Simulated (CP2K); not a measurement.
## Run report: ZnCdS$_{2}$, single-point calculation

- system: ZnCdS$_{2}$ (R3m, 4 atoms in the cell)
- method: with the settings of its input (CP2K 2026.2)

The structure was built on a prototype by a generator; it need not be a known phase. Some settings of this run were made unusual or wrong on purpose. The geometry comes from this level: r2SCAN.

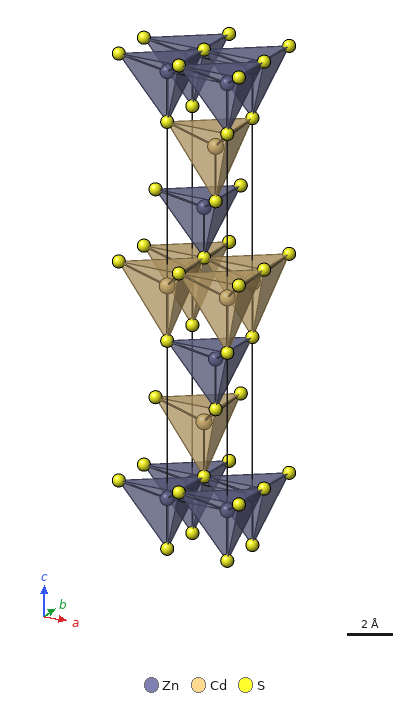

**Figure 1.** The input geometry (polyhedral view of the cell 3 times as large as that of the calculation, set on its symmetry axes, seen slightly off an axis; polyhedra are completed across the faces of the cell). An atom can appear more than once, as a periodic image.

Input file
```
&GLOBAL
 PROJECT run
 RUN_TYPE ENERGY_FORCE
 PRINT_LEVEL LOW
&END GLOBAL
&FORCE_EVAL
 METHOD QS
 STRESS_TENSOR ANALYTICAL
 &DFT
  BASIS_SET_FILE_NAME BASIS_MOLOPT
  POTENTIAL_FILE_NAME GTH_POTENTIALS
  &QS
   EXTRAPOLATION USE_GUESS
  &END QS
  &MGRID
   CUTOFF 500
   REL_CUTOFF 10
  &END MGRID
  &XC
   &XC_FUNCTIONAL PBE
   &END XC_FUNCTIONAL
  &END XC
  &KPOINTS
   SCHEME MONKHORST-PACK 5 5 5
   SYMMETRY F
   FULL_GRID F
  &END KPOINTS
  &SCF
   ADDED_MOS 10
   EPS_SCF 1e-6
   MAX_SCF 80
   &DIAGONALIZATION
   &END DIAGONALIZATION
   &MIXING
    METHOD BROYDEN_MIXING
    ALPHA 0.3
   &END MIXING
   &SMEAR
    METHOD FERMI_DIRAC
    ELECTRONIC_TEMPERATURE [K] 232
   &END SMEAR
   &PRINT
    &ITERATION_INFO
    &END ITERATION_INFO
   &END PRINT
  &END SCF
  &PRINT
   &BAND_STRUCTURE
    FILE_NAME bands.bs
    ADDED_MOS 6
    &KPOINT_SET
     UNITS B_VECTOR
     SPECIAL_POINT 0.00000000 0.00000000 0.00000000
     NPOINTS 0
    &END KPOINT_SET
    &KPOINT_SET
     UNITS B_VECTOR
     SPECIAL_POINT -0.50000000 -0.50000000 -0.50000000
     NPOINTS 0
    &END KPOINT_SET
    &KPOINT_SET
     UNITS B_VECTOR
     SPECIAL_POINT -0.50000000 -0.18694795 -0.81305205
     NPOINTS 0
    &END KPOINT_SET
    &KPOINT_SET
     UNITS B_VECTOR
     SPECIAL_POINT -0.18694795 0.18694795 -0.50000000
     NPOINTS 0
    &END KPOINT_SET
    &KPOINT_SET
     UNITS B_VECTOR
     SPECIAL_POINT 0.00000000 0.00000000 -0.50000000
     NPOINTS 0
    &END KPOINT_SET
    &KPOINT_SET
     UNITS B_VECTOR
     SPECIAL_POINT 0.00000000 0.34347397 -0.34347397
     NPOINTS 0
    &END KPOINT_SET
    &KPOINT_SET
     UNITS B_VECTOR
     SPECIAL_POINT -0.34347397 0.00000000 -0.65652603
     NPOINTS 0
    &END KPOINT_SET
    &KPOINT_SET
     UNITS B_VECTOR
     SPECIAL_POINT -0.50000000 0.00000000 -0.50000000
     NPOINTS 0
    &END KPOINT_SET
   &END BAND_STRUCTURE
  &END PRINT
 &END DFT
 &SUBSYS
  &CELL
   A 6.95394814 0.00000000 0.00000000
   B 5.82233667 3.80234013 0.00000000
   C 5.82233667 1.73278106 3.38456204
  &END CELL
  &COORD
   SCALED
   Zn 1.00021287 0.00021287 0.00021287
   Cd 0.49799525 0.49799525 0.49799525
   S 0.36943702 0.36943702 0.36943702
   S 0.88235486 0.88235486 0.88235486
  &END COORD
  &KIND Zn
   BASIS_SET DZVP-MOLOPT-SR-GTH
   POTENTIAL GTH-PBE
  &END KIND
  &KIND Cd
   BASIS_SET DZVP-MOLOPT-SR-GTH
   POTENTIAL GTH-PBE
  &END KIND
  &KIND S
   BASIS_SET DZVP-MOLOPT-SR-GTH
   POTENTIAL GTH-PBE
  &END KIND
 &END SUBSYS
 &PRINT
  &STRESS_TENSOR
  &END STRESS_TENSOR
  &FORCES
  &END FORCES
 &END PRINT
&END FORCE_EVAL
```

Run on 2 threads of Arm Neoverse V2, 24 GiB of memory available, shared host.

Launch command:
```bash
cp2k.psmp -i run.inp
```

The program's output
```
vhts2n

 CP2K| version string:                                       CP2K version 2026.2
 CP2K|            -lib tblite libvori libbqb
 CP2K| Input file name                                                   run.inp

 GLOBAL| Force Environment number                                              1
 GLOBAL| Cholesky decomposition library                                ScaLAPACK
 GLOBAL| Direct generalized diagonalization requested                          F
 GLOBAL| Matrix multiplication library                                 ScaLAPACK

 GENERATE|  Preliminary Number of Bonds generated:                             0
 GENERATE|  Achieved consistency in connectivity generation.

 *******************************************************************************
 *******************************************************************************
 **                                                                           **
 **     #####                         ##              ##                      **
 **    ##   ##            ##          ##              ##                      **
 **   ##     ##                       ##            ######                    **
 **   ##     ##  ##   ##  ##   #####  ##  ##   ####   ##    #####    #####    **
 **   ##     ##  ##   ##  ##  ##      ## ##   ##      ##   ##   ##  ##   ##   **
 **   ##  ## ##  ##   ##  ##  ##      ####     ###    ##   ######   ######    **
 **    ##  ###   ##   ##  ##  ##      ## ##      ##   ##   ##       ##        **
 **     #######   #####   ##   #####  ##  ##  ####    ##    #####   ##        **
 **           ##                                                    ##        **
 **                                                                           **
 **                                                ... make the atoms dance   **
 **                                                                           **
 **                      J. Chem. Phys. 152, 194103 (2020)                    **
 **                                                                           **
 *******************************************************************************

 TOTAL NUMBERS AND MAXIMUM NUMBERS

  Total number of            - Atomic kinds:                                   3
                             - Atoms:                                          4
                             - Shell sets:                                     4
                             - Shells:                                        24
                             - Primitive Cartesian functions:                 19
                             - Cartesian basis functions:                     88
                             - Spherical basis functions:                     76

  Maximum angular momentum of- Orbital basis functions:                        3
                             - Local part of the GTH pseudopotential:          0
                             - Non-local part of the GTH pseudopotential:      4

 SCF PARAMETERS         Density guess:                                    ATOMIC
                        --------------------------------------------------------
                        max_scf:                                              80
                        max_scf_history:                                       0
                        max_diis:                                              4
                        --------------------------------------------------------
                        eps_scf:                                        1.00E-06
                        eps_scf_history:                                0.00E+00
                        eps_diis:                                       1.00E-01
                        eps_eigval:                                     1.00E-05
                        --------------------------------------------------------
                        level_shift [a.u.]:                             0.000000
                        added MOs                                        10    0
                        --------------------------------------------------------
                        Mixing method:                            BROYDEN_MIXING
                                                charge density mixing in g-space
                        --------------------------------------------------------
                        Smear method:                                FERMI_DIRAC
                        Electronic temperature [K]:                        232.0
                        Electronic temperature [a.u.]:                  7.35E-04
                        Accuracy threshold:                             1.00E-10
                        --------------------------------------------------------
                        No outer SCF

 Extrapolation method: initial_guess

 Number of electrons:                                                         36
 Number of occupied orbitals:                                                 18
 Number of molecular orbitals:                                                28

 Number of orbital functions:                                                 76
 Number of independent orbital functions:                                     76

 SCF WAVEFUNCTION OPTIMIZATION

  ------------------------------------------------------------------------------
     1 NoMix/Diag. 0.30E+00    1.1     1.71385895      -127.3650227432 -1.27E+02
     2 Broy./Diag. 0.30E+00    1.4     0.09589562      -126.9170010561  4.48E-01
     3 Broy./Diag. 0.30E+00    1.5     0.06708489      -127.1348183594 -2.18E-01
     4 Broy./Diag. 0.30E+00    1.5     0.00658275      -127.2626293685 -1.28E-01
     5 Broy./Diag. 0.30E+00    1.5     0.00332447      -127.2628469322 -2.18E-04
     6 Broy./Diag. 0.30E+00    1.5     0.00116534      -127.2470257631  1.58E-02
     7 Broy./Diag. 0.30E+00    1.5     0.00031613      -127.2386297493  8.40E-03
     8 Broy./Diag. 0.30E+00    1.5     0.00019037      -127.2377547519  8.75E-04
     9 Broy./Diag. 0.30E+00    1.5     0.00015032      -127.2378404161 -8.57E-05
    10 Broy./Diag. 0.30E+00    1.5     0.00002615      -127.2380312682 -1.91E-04
    11 Broy./Diag. 0.30E+00    1.5     0.00001298      -127.2381031620 -7.19E-05
    12 Broy./Diag. 0.30E+00    1.5     0.00000566      -127.2381203964 -1.72E-05
    13 Broy./Diag. 0.30E+00    1.5     0.00000194      -127.2381127894  7.61E-06
    14 Broy./Diag. 0.30E+00    1.5     0.00000065      -127.2381061693  6.62E-06

  *** SCF run converged in    14 steps ***

  Electronic density on regular grids:        -36.0001194388       -0.0001194388
  Core density on regular grids:               35.9999999961       -0.0000000039
  Total charge density on r-space grids:       -0.0001194428
  Total charge density g-space grids:          -0.0001194428

  Overlap energy of the core charge distribution:               0.00000000130888
  Self energy of the core charge distribution:               -201.86694679177018
  Core Hamiltonian energy:                                     60.53513642529305
  Hartree energy:                                              34.42378339256129
  Exchange-correlation energy:                                -20.33007919672555
  Electronic entropic energy:                                  -0.00000000000000
  Fermi energy:                                                 0.14313632605817

  Total energy:                                              -127.23810616933251
  Total energy (extrapolated to T->0):                       -127.23810616933251

 KPOINTS| Band Structure Calculation
 KPOINTS| Number of k-point sets                                               8
 KPOINTS| Number of added MOs/bands                                            6
 KPOINTS| Number of k-points in set    1                                       1
 KPOINTS| In units of b-vector [2pi/Bohr]
 KPOINTS| Special point     1 not specifi     0.000000     0.000000     0.000000
 KPOINTS| Time for k-point line                                            0.006
 KPOINTS| Number of k-points in set    2                                       1
 KPOINTS| In units of b-vector [2pi/Bohr]
 KPOINTS| Special point     1 not specifi    -0.500000    -0.500000    -0.500000
 KPOINTS| Time for k-point line                                            0.007
 KPOINTS| Number of k-points in set    3                                       1
 KPOINTS| In units of b-vector [2pi/Bohr]
 KPOINTS| Special point     1 not specifi    -0.500000    -0.186948    -0.813052
 KPOINTS| Time for k-point line                                            0.006
 KPOINTS| Number of k-points in set    4                                       1
 KPOINTS| In units of b-vector [2pi/Bohr]
 KPOINTS| Special point     1 not specifi    -0.186948     0.186948    -0.500000
 KPOINTS| Time for k-point line                                            0.005
 KPOINTS| Number of k-points in set    5                                       1
 KPOINTS| In units of b-vector [2pi/Bohr]
 KPOINTS| Special point     1 not specifi     0.000000     0.000000    -0.500000
 KPOINTS| Time for k-point line                                            0.005
 KPOINTS| Number of k-points in set    6                                       1
 KPOINTS| In units of b-vector [2pi/Bohr]
 KPOINTS| Special point     1 not specifi     0.000000     0.343474    -0.343474
 KPOINTS| Time for k-point line                                            0.005
 KPOINTS| Number of k-points in set    7                                       1
 KPOINTS| In units of b-vector [2pi/Bohr]
 KPOINTS| Special point     1 not specifi    -0.343474     0.000000    -0.656526
 KPOINTS| Time for k-point line                                            0.006
 KPOINTS| Number of k-points in set    8                                       1
 KPOINTS| In units of b-vector [2pi/Bohr]
 KPOINTS| Special point     1 not specifi    -0.500000     0.000000    -0.500000
 KPOINTS| Time for k-point line                                            0.005

 ENERGY| Total FORCE_EVAL ( QS ) energy [hartree]           -127.238104786726950

 FORCES| Atomic forces [hartree/bohr]
 FORCES|   Atom     x               y               z               |f|
 FORCES|      1 -1.15514790E-01 -3.43780450E-02 -2.10214082E-02   1.22341392E-01
 FORCES|      2  1.47787516E-01  4.39828047E-02  2.68944654E-02   1.56521402E-01
 FORCES|      3 -3.44006429E-03 -1.02367553E-03 -6.26098932E-04   3.64334376E-03
 FORCES|      4 -7.16323265E-04 -2.13402111E-04 -1.30369873E-04   7.58719833E-04
 FORCES| Sum     2.81163393E-02  8.36768208E-03  5.11658841E-03
 FORCES| Total atomic force                                       2.97779468E-02

 STRESS| Analytical stress tensor [bar]
 STRESS|                        x                   y                   z
 STRESS|      x        2.44997187748E+05   6.90421110731E+04   4.22176542211E+04
 STRESS|      y        6.90421110731E+04   3.35559141927E+04   1.25648051631E+04
 STRESS|      z        4.22176542211E+04   1.25648051631E+04   2.06904951876E+04
 STRESS| 1/3 Trace                                             9.97478657095E+04
 STRESS| Determinant                                           4.62321986637E+13

 STRESS| Eigenvectors and eigenvalues of the analytical stress tensor [bar]
 STRESS|                        1                   2                   3
 STRESS| Eigenvalues   1.30074581067E+04   1.30085082139E+04   2.73227630808E+05
 STRESS|      x          -0.028456450979     -0.328142383013      0.944199558816
 STRESS|      y          -0.450131414449      0.847595985721      0.281003122253
 STRESS|      z           0.892508789942      0.417017531359      0.171826768624
```

Outcome

- outcome: converged
- space group (tolerance 0.01 Å): R3m (160)
- electrons treated: 36
- free energy: −3462.3252 eV
- band gap: 1.13 eV
- pressure: 9.97 GPa
- largest force (length of the vector): 8.049 eV/Å
- wall time: 24 s (CPU time 42 s)
- peak memory: 0.7 GiB

Some settings of this run were drawn to be unusual or wrong. It converged; results that depend on the unusual settings are not reference values.
